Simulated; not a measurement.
## Relaxing (5,5) carbon nanotube (60 atoms)

Wanted: the relaxed structure of (5,5) carbon nanotube (60 atoms) and its electronic structure.

Method: Kohn-Sham DFT, PBE+D4, PAW (set soft_2), plane waves.

## Step 1: Set-up

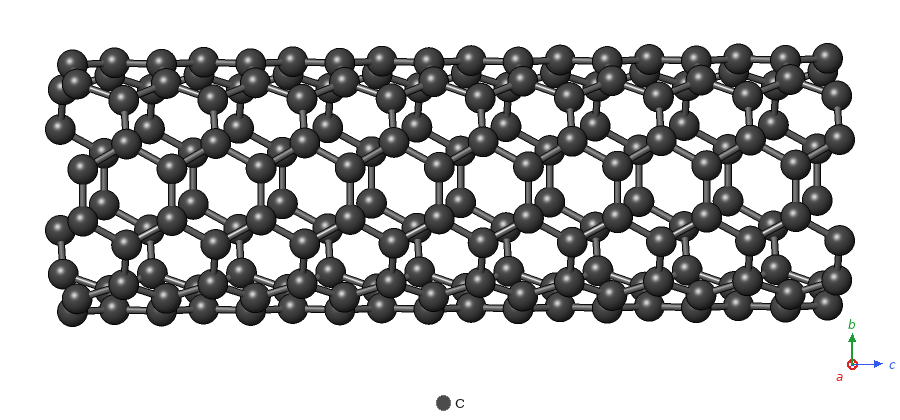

The cell as given, from the side, with the c axis across the page (carbon dark grey). 1×1×3 cells are drawn.

The cell holds 60 atoms: 60 C. Its edges and angles: a = 15.633 Å, b = 15.744 Å, c = 7.295 Å, α = 90.0°, β = 90.0°, γ = 90.0°. It derives from C (graphene). Graphene sheet (a = 2.46 Å) rolled into a (5,5) tube of diameter 6.78 Å, 3 periods, 9 Å of vacuum; minimised with a classical potential (one cell length free). Vacuum lies along a and b. The structure repeats along c.

## Step 2: Single point at the start

The forces at the start show how far the geometry lies from a minimum of this functional.

input.yaml

```yaml
crystal:
  lattice:
    - [15.63316, 0.0, 0.0]
    - [0.0, 15.7442, 0.0]
    - [0.0, 0.0, 7.29523]
  atoms:
    - { symbol: C, position: [0.71132, 0.54462, 0.17248] }
    - { symbol: C, position: [0.69737, 0.58723, 0.00581] }
    - { symbol: C, position: [0.64454, 0.65942, 0.00581] }
    - { symbol: C, position: [0.60803, 0.68575, 0.17248] }
    - { symbol: C, position: [0.52256, 0.71333, 0.17248] }
    - { symbol: C, position: [0.47744, 0.71333, 0.33914] }
    - { symbol: C, position: [0.39197, 0.68575, 0.00581] }
    - { symbol: C, position: [0.35546, 0.65942, 0.17248] }
    - { symbol: C, position: [0.30263, 0.58723, 0.17248] }
    - { symbol: C, position: [0.28868, 0.54462, 0.33914] }
    - { symbol: C, position: [0.28868, 0.45538, 0.00581] }
    - { symbol: C, position: [0.30263, 0.41277, 0.17248] }
    - { symbol: C, position: [0.35546, 0.34058, 0.17248] }
    - { symbol: C, position: [0.39197, 0.31425, 0.33914] }
    - { symbol: C, position: [0.47744, 0.28667, 0.33914] }
    - { symbol: C, position: [0.52256, 0.28667, 0.17248] }
    - { symbol: C, position: [0.60803, 0.31425, 0.17248] }
    - { symbol: C, position: [0.64454, 0.34058, 0.33914] }
    - { symbol: C, position: [0.69737, 0.41277, 0.33914] }
    - { symbol: C, position: [0.71132, 0.45538, 0.17248] }
    - { symbol: C, position: [0.71132, 0.54462, 0.50581] }
    - { symbol: C, position: [0.69737, 0.58723, 0.33914] }
    - { symbol: C, position: [0.64454, 0.65942, 0.33914] }
    - { symbol: C, position: [0.60803, 0.68575, 0.50581] }
    - { symbol: C, position: [0.52256, 0.71333, 0.50581] }
    - { symbol: C, position: [0.47744, 0.71333, 0.67248] }
    - { symbol: C, position: [0.39197, 0.68575, 0.33914] }
    - { symbol: C, position: [0.35546, 0.65942, 0.50581] }
    - { symbol: C, position: [0.30263, 0.58723, 0.50581] }
    - { symbol: C, position: [0.28868, 0.54462, 0.67248] }
    - { symbol: C, position: [0.28868, 0.45538, 0.33914] }
    - { symbol: C, position: [0.30263, 0.41277, 0.50581] }
    - { symbol: C, position: [0.35546, 0.34058, 0.50581] }
    - { symbol: C, position: [0.39197, 0.31425, 0.67248] }
    - { symbol: C, position: [0.47744, 0.28667, 0.67248] }
    - { symbol: C, position: [0.52256, 0.28667, 0.50581] }
    - { symbol: C, position: [0.60803, 0.31425, 0.50581] }
    - { symbol: C, position: [0.64454, 0.34058, 0.67248] }
    - { symbol: C, position: [0.69737, 0.41277, 0.67248] }
    - { symbol: C, position: [0.71132, 0.45538, 0.50581] }
    - { symbol: C, position: [0.71132, 0.54462, 0.83914] }
    - { symbol: C, position: [0.69737, 0.58723, 0.67248] }
    - { symbol: C, position: [0.64454, 0.65942, 0.67248] }
    - { symbol: C, position: [0.60803, 0.68575, 0.83914] }
    - { symbol: C, position: [0.52256, 0.71333, 0.83914] }
    - { symbol: C, position: [0.47744, 0.71333, 0.00581] }
    - { symbol: C, position: [0.39197, 0.68575, 0.67248] }
    - { symbol: C, position: [0.35546, 0.65942, 0.83914] }
    - { symbol: C, position: [0.30263, 0.58723, 0.83914] }
    - { symbol: C, position: [0.28868, 0.54462, 0.00581] }
    - { symbol: C, position: [0.28868, 0.45538, 0.67248] }
    - { symbol: C, position: [0.30263, 0.41277, 0.83914] }
    - { symbol: C, position: [0.35546, 0.34058, 0.83914] }
    - { symbol: C, position: [0.39197, 0.31425, 0.00581] }
    - { symbol: C, position: [0.47744, 0.28667, 0.00581] }
    - { symbol: C, position: [0.52256, 0.28667, 0.83914] }
    - { symbol: C, position: [0.60803, 0.31425, 0.83914] }
    - { symbol: C, position: [0.64454, 0.34058, 0.00581] }
    - { symbol: C, position: [0.69737, 0.41277, 0.00581] }
    - { symbol: C, position: [0.71132, 0.45538, 0.83914] }
kpoints:
  mp_grid: { grid: [1, 1, 2] }
hamiltonian:
  xc: pbe
  dispersion: d4
scf:
  occupations: { method: gaussian, width: 0.025 }
output:
  forces: true
  populations: true
  dos:
    method: { smearing: { sigma: 0.08 } }
    de: 0.1
    projected: { site_lists: { C: [C] } }
  eigenvalues: true
```

Run with:

```bash
$ dft run input.yaml --threads 4 --pin off --max-ram 8192MiB --backend cpu --events-out ev --progress --plain --runs-dir out
```

Numbers of over 12 decimals in the logs are rounded to 6 here.

The program printed:

```text
Warning: the atoms were moved onto the symmetric positions of the space group found under crystal.symmetry.tolerance 1.0e-5 (fractional; no operation is sought that the atoms, as they stand in a round, miss by more than twice it, and no atom is moved by as much as it), and the run uses the moved positions. [...]
Engine: dft, aarch64-unknown-linux-gnu
Pseudopotentials: kind: paw
Pseudopotential: C, paw, valence charge 4, recommended cutoff 420 eV (normal), C.paw
[... 5 lines on functional and potentials left out ...]
Crystal: 60 atoms, lattice volume = 1795.587 Å³
Basis set: ecut = 420 eV, 35053 PW (Γ), exchange–correlation on 216×216×100 points (8 copies of the dense FFT grid, shifted against one another)
Bands: 180, of which v1, the nominal top of the filled ones, is band 120 counted from 1 (119 counted from 0)
Symmetry: 24 space group operations
Space group: Pmma (ITA 51), of the structure as read, at distance tolerance 1.2e-4 Å
k-points: 2
[... 3 lines on functional and potentials left out ...]
Initial density: superposition of atomic densities (neutral atoms: chi_scale 0, normalization atom), corrected by the library's trained network
Initial wavefunctions: pseudopotential atomic-orbital guess
Functional: x = pbe(κ = 0.804, μ = 0.219515), c = pbe(β = 0.066725)
SCF iter   1: F=—  HF=-15051.657599 eV  |F-HF|=—  |Δ(HF+E_count)|=         —  Δρ=2.87e-3  dr2=1.33e-1  ethr=1.77e-3  ⟨swp⟩=10.0  Hψ=2203  notcnv=0  defer=72
preconditioner: auto → Resta (q_TF=auto, 1.951 Å⁻¹)  ε∞=1.9  [insulator: Δε(μ)=0.464 eV  Ē_g=14.427 eV  σ=0.025 eV  W_gap=1.00  n_scr=232 (ndim 8)  ℏωp=13.6 eV  f_vac=0.673  D(μ)=0.00/eV (n_scr^D=0)  ε∞_Penn≈1.9  vacuum switching on, ρ_ref=1.5e-2 e/Å³]
SCF iter   2: F=—  HF=-15051.685961 eV  |F-HF|=—  |Δ(HF+E_count)|=   2.84e-2  Δρ=1.38e-3  dr2=2.18e-2  ethr=5.56e-5  ⟨swp⟩=2.0  Hψ=545  notcnv=0  defer=107
SCF iter   3: F=—  HF=-15051.696391 eV  |F-HF|=—  |Δ(HF+E_count)|=   1.04e-2  Δρ=4.34e-4  dr2=2.63e-3  ethr=9.07e-6  ⟨swp⟩=2.0  Hψ=365  notcnv=0  defer=107
SCF iter   4: F=—  HF=-15051.700516 eV  |F-HF|=—  |Δ(HF+E_count)|=   4.13e-3  Δρ=5.27e-5  dr2=4.37e-5  ethr=1.10e-6  ⟨swp⟩=2.0  Hψ=463  notcnv=0  defer=107
SCF iter   5: F=—  HF=-15051.700807 eV  |F-HF|=—  |Δ(HF+E_count)|=   2.91e-4  Δρ=4.25e-5  dr2=1.68e-4  ethr=1.82e-8  ⟨swp⟩=3.0  Hψ=522  notcnv=0  defer=107
SCF iter   6: F=—  HF=-15051.700781 eV  |F-HF|=—  |Δ(HF+E_count)|=   2.67e-5  Δρ=5.98e-6  dr2=1.45e-6  ethr=1.82e-8  ⟨swp⟩=2.0  Hψ=416  notcnv=0  defer=107
SCF iter   7: F=-15051.700780 eV  HF=-15051.700780 eV  |F-HF|=8.17e-9  |Δ(HF+E_count)|=   2.55e-7  Δρ=1.41e-6  dr2=4.21e-8  ethr=4.17e-11  ⟨swp⟩=22.5  Hψ=3262  notcnv=0
SCF 1 converged in 7 iterations: F = -15051.700780 eV  dr2 = 4.21e-8
  greatest PAW one-centre occupation: 0.681 electrons in one spin orbital (limit 2), on the C atom at site 55 (counted from 0), in its partial waves of l = 0
SCF converged after 7 iterations
Free energy (F): -15051.700780 eV
Harris-Foulkes:  -15051.700780 eV  (|F-HF|=8.17e-9)
Internal energy: -15051.700780 eV  (E = F + TS)
E sigma→0 (E₀):  -15051.700780 eV
Fermi energy:    -0.810415 eV
--- Per-component energies (eV) ---
  E_band       = -2459.610116
  E_kinetic    = 5527.008861
  E_local      = -72832.354043  (includes V_loc(G=0)·N_el)
  E_nonlocal   = 1656.446265
  E_hartree    = 33596.138080
  E_xc         = -2896.205593
  E_vxc        = -3586.528373  (∫ρ·V_xc dr)
  E_paw        = -5967.382663  (= ΣΔE_a)
  E_vpaw       = -416.411426  (= ΣTr[D̂ρ^β])
  E_aug_tail   = 0.000522  (compensation charges beyond the density's cutoff)
  E_ewald      = 25871.458147
  E_disp       = -6.810356  (pairwise vdW)
  E_smearing   = -0.000000  (= −TS)
  E_closure    = -0.000000  (closes the sum)
  Σ components = -15051.700780   (vs F -15051.700780, Δ=0.00e0)
--- Forces (eV/Å), atoms counted from 1 ---
  atom   1  C      0.34159808    -0.31781332    -0.00000000
  atom   2  C      0.09071543     0.45735375    -0.00000000
  atom   3  C      0.46189866    -0.05613018     0.00000000
  atom   4  C     -0.19420191     0.42356093     0.00000000
  atom   5  C      0.40849434     0.22706841     0.00000000
  atom   6  C     -0.40849434     0.22706841     0.00000000
  atom   7  C      0.19420191     0.42356093    -0.00000000
  atom   8  C     -0.46189866    -0.05613018     0.00000000
  atom   9  C     -0.09071543     0.45735375     0.00000000
  atom  10  C     -0.34159808    -0.31781332    -0.00000000
  atom  11  C     -0.34159808     0.31781332     0.00000000
  atom  12  C     -0.09071543    -0.45735375     0.00000000
  atom  13  C     -0.46189866     0.05613018    -0.00000000
  atom  14  C      0.19420191    -0.42356093     0.00000000
[...]
atom  59  C      0.09071543    -0.45735375    -0.00000000
  atom  60  C      0.34159808     0.31781332    -0.00000000
  max |Σ_I F_I| component: 6.11e-16 eV/Å
--- Band table (eV) ---
  k-point 0: bands = ["-21.0170", "-20.7416", "-20.7415", "-19.9351", [... 164 levels ...], "5.7348", "5.7348", "5.7413", "5.7413", "5.8186", "5.8186", "5.8187", "5.8229", "6.1621", "6.1736", "6.2021", "6.2021"]
  k-point 1: bands = ["-20.5106", "-20.5106", "-20.2374", "-20.2374", [... 164 levels ...], "5.7978", "5.7978", "5.8765", "5.8765", "6.0164", "6.0164", "6.0400", "6.0400", "6.1900", "6.1900", "6.2049", "6.2049"]
--- Löwdin populations: 60 sites ---
  site symbol       q [e]
     0      C      3.9570
     1      C      3.9570
     2      C      3.9571
[...]
59      C      3.9570
  spilling = 0.010740 (of n_electrons = 240.000000)
```

Wall time 23 s (4 threads of Arm Neoverse V1, shared host); peak memory 3.4 GiB; 89 s of CPU time.

The program notes that positions were snapped to a detected symmetry.

Read from the output:

```
free energy                : -15051.7008 eV
free energy per atom       : -250.8617 eV/atom
SCF cycles                 : 7
r.m.s. force component     : 0.2692 eV/Å
longest force              : 0.4674 eV/Å
Fermi energy               : -0.8104 eV
spilling of the projection : 0.01074
```

The r.m.s. force component of 0.27 eV/Å sets the starting point.

Length of the force by element:

```csv
element,coordination,atoms,mean length of the force (eV/Å),spread,least,most
C,all,60,0.466,7.0e-4,0.465,0.467
```

## Step 3: Relaxation

With the cell held, the atoms are moved downhill towards a nearby minimum.

input.yaml, the sections that differ from step 2:

```yaml
output:
  forces: true
relax:
  f_tol: 0.05
  max_steps: 94
# crystal, kpoints, hamiltonian, scf: as in step 2
```

The program printed:

```text
[...]
Crystal: 60 atoms, lattice volume = 1795.587 Å³
Basis set: ecut = 420 eV, 35053 PW (Γ), exchange–correlation on 216×216×100 points (8 copies of the dense FFT grid, shifted against one another)
Bands: 180, of which v1, the nominal top of the filled ones, is band 120 counted from 1 (119 counted from 0)
Symmetry: 24 space group operations
[...]
k-points: 2
[...]
SCF iter   1: F=—  HF=-15051.657596 eV  |F-HF|=—  |Δ(HF+E_count)|=         —  Δρ=2.87e-3  dr2=1.33e-1  ethr=1.77e-3  ⟨swp⟩=10.0  Hψ=2203  notcnv=0  defer=72
[...]
SCF iter   6: F=-15051.700779 eV  HF=-15051.700781 eV  |F-HF|=1.15e-6  |Δ(HF+E_count)|=   2.67e-5  Δρ=5.94e-6  dr2=1.45e-6  ethr=1.83e-8  ⟨swp⟩=2.0  Hψ=1024  notcnv=0
SCF 1 converged in 6 iterations: F = -15051.700779 eV  dr2 = 1.45e-6
[...]
relax step   1: F+E_penalty+E_count = -15051.70077944 eV  Δ(F+E_penalty+E_count) = +0.000e0 eV  max|allowed force component| = 4.619e-1 eV/Å  Δτ_max = 0.0000 Å  (6 SCF iters, dr2 threshold 6.25e-5 eV, accepted)
[...]
relax step   2: F+E_penalty+E_count = -15052.14807131 eV  Δ(F+E_penalty+E_count) = -4.473e-1 eV  max|allowed force component| = 1.823e-1 eV/Å  Δτ_max = 0.0396 Å  (6 SCF iters, dr2 threshold 1.33e-5 eV, accepted)
[...]
relax step   3: F+E_penalty+E_count = -15052.17942737 eV  Δ(F+E_penalty+E_count) = -3.136e-2 eV  max|allowed force component| = 1.545e-1 eV/Å  Δτ_max = 0.0150 Å  (7 SCF iters, accepted)
relax step   4: F+E_penalty+E_count = -15052.18594673 eV  Δ(F+E_penalty+E_count) = -6.519e-3 eV  max|allowed force component| = 1.375e-3 eV/Å  Δτ_max = 0.0017 Å  (5 SCF iters, dr2 threshold 3.72e-6 eV, accepted)
[...]
relax step   5: F+E_penalty+E_count = -15052.18594694 eV  Δ(F+E_penalty+E_count) = -2.173e-7 eV  max|allowed force component| = 1.361e-3 eV/Å  Δτ_max = 0.0000 Å  (3 SCF iters, accepted)
SCF converged after 3 iterations
Free energy (F): -15052.185947 eV
[...]
Internal energy: -15052.185947 eV  (E = F + TS)
E sigma→0 (E₀):  -15052.185947 eV
Fermi energy:    -0.846853 eV
[...]
--- Forces (eV/Å), atoms counted from 1 ---
  atom   1  C      0.00030798    -0.00104009    -0.00000000
  atom   2  C     -0.00015046     0.00086513     0.00000000
  atom   3  C      0.00103689    -0.00085797     0.00000000
  atom   4  C     -0.00087488     0.00069616     0.00000000
  atom   5  C      0.00136147     0.00006719     0.00000000
  atom   6  C     -0.00136147     0.00006719     0.00000000
  atom   7  C      0.00087488     0.00069616     0.00000000
  atom   8  C     -0.00103689    -0.00085797     0.00000000
  atom   9  C      0.00015046     0.00086513     0.00000000
  atom  10  C     -0.00030798    -0.00104009    -0.00000000
  atom  11  C     -0.00030798     0.00104009     0.00000000
  atom  12  C      0.00015046    -0.00086513     0.00000000
  atom  13  C     -0.00103689     0.00085797     0.00000000
  atom  14  C      0.00087488    -0.00069616     0.00000000
[...]
atom  59  C     -0.00015046    -0.00086513     0.00000000
  atom  60  C      0.00030798     0.00104009     0.00000000
  max |Σ_I F_I| component: 1.52e-18 eV/Å
--- Relaxed structure (5 steps of the walk, 5 accepted, 0 SCFs on fresh bases) ---
  F+E_penalty+E_count = -15052.18594694 eV   max|allowed force component| = 1.361e-3 eV/Å
  atoms:
    - { symbol: C, position: [0.714701, 0.545001, 0.172477] }
    - { symbol: C, position: [0.700332, 0.588911, 0.00581] }
    - { symbol: C, position: [0.647063, 0.661727, 0.00581] }
    - { symbol: C, position: [0.609449, 0.688869, 0.172477] }
[...]
- { symbol: C, position: [0.714701, 0.454999, 0.839143] }
```

Run time: 42 s. Hardware: 4 threads; peak memory 3.3 GiB; 2.7 min of CPU time.

Step by step:

```csv
step,energy less that of the first step (eV),largest force component (eV/Å)
1,0.0000,0.4619
2,-0.4473,0.1823
3,-0.4786,0.1545
4,-0.4852,0.0014
5,-0.4852,0.0014
```

The run keeps the 24 symmetry operations that it works with, so distortions that break them were not tested.

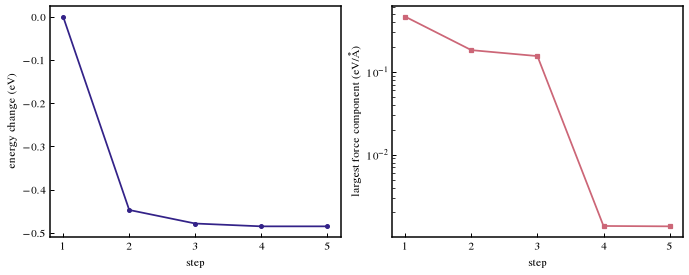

Energy and largest force along the relaxation.

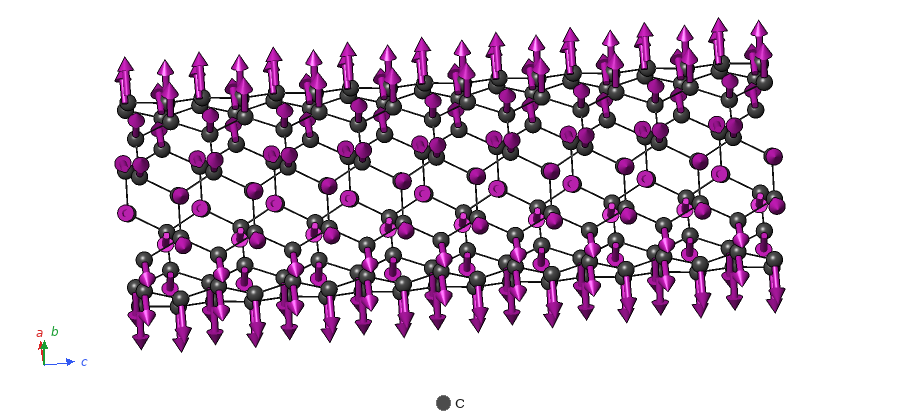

Displacements in the relaxation, exaggerated; the longest in the cell stands for 0.05 Å. 1×1×3 cells are drawn.

The atoms that moved most (Å):

```csv
atom,dx,dy,dz,length
C6,-0.011,0.053,0.000,0.054
C26,-0.011,0.053,0.000,0.054
C46,-0.011,0.053,0.000,0.054
C25,0.011,0.053,0.000,0.054
C45,0.011,0.053,0.000,0.054
C5,0.011,0.053,0.000,0.054
C15,-0.011,-0.053,0.000,0.054
C35,-0.011,-0.053,0.000,0.054
```

The relaxation changed the energy by -8.09 meV/atom, and atoms moved by 0.054 Å r.m.s., 0.054 Å at most.

## Step 4: Local order after relaxation

Bonds before and after, by the cutoffs listed below:

```csv
pair,bonds before,bonds after,mean before (Å),mean after (Å),spread before (Å),spread after (Å)
C-C,90,90,1.405,1.417,0.000,0.000
```

Normalised to the volume that the atoms fill. Pair distribution function in bins of 0.2 Å:

| r (Å) | total |
| --- | --- |
| 1.40 | 5.50 |
| 1.60 | 0.00 |
| 1.80 | 0.00 |
| 2.00 | 0.00 |
| 2.20 | 0.00 |
| 2.40 | 3.79 |
| 2.60 | 0.00 |
| 2.80 | 1.41 |
| 3.00 | 0.00 |
| 3.20 | 0.00 |
| 3.40 | 0.00 |
| 3.60 | 0.56 |
| 3.80 | 1.07 |
| 4.00 | 0.46 |
| 4.20 | 0.83 |
| 4.40 | 0.00 |
| 4.60 | 0.00 |
| 4.80 | 1.31 |
| 5.00 | 0.73 |
| 5.20 | 0.00 |
| 5.40 | 0.00 |
| 5.60 | 0.93 |
| 5.80 | 0.22 |
| 6.00 | 0.11 |
| 6.20 | 0.20 |
| 6.40 | 1.10 |
| 6.60 | 0.51 |
| 6.80 | 0.24 |

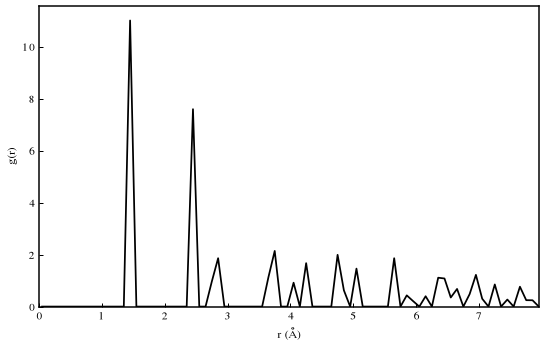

Pair distribution functions.

Bonds by pair of elements; cutoffs follow the first minimum of g(r), held within bounds set by covalent radii, and pairs that aren't listed don't count as bonded:

| pair A-B | cutoff (Å) | bonds | mean length (Å) | spread (Å) | shortest (Å) | B about A | A about B |
| --- | --- | --- | --- | --- | --- | --- | --- |
| C-C | 1.82 | 90 | 1.42 | 0 | 1.42 | 3 | 3 |

How many atoms have how many bonded neighbours:

```csv
element,mean,3
C,3,60
```

Bond angles, per cent of each kind in bins of 5°:

| angle (°) | C-C-C |
| --- | --- |
| 115–120 | 100.0 |

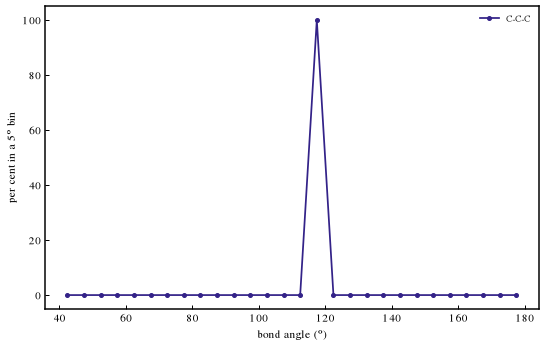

Distributions of the most common bond angles.

Bond angles (no mean is given where the spread exceeds 20°):

```csv
angle,count,mean (°),spread (°)
C-C-C,180,119,0.5
```

With the cutoffs above, all C atoms have 3 bonded neighbours. The C-C-C angle averages 119° with a spread of 0.5°.

(Continued in part 2 of 2.)

[Logs are printed without paths, hosts, clocks, repeated set-up lines and the standing remarks that a program may print on its own settings, such as how far it seeks lower states.]

[Hosts, paths, dates, database ids (printed as entryN), source tags and the programs' standing remarks are cut or masked in the printed files.]
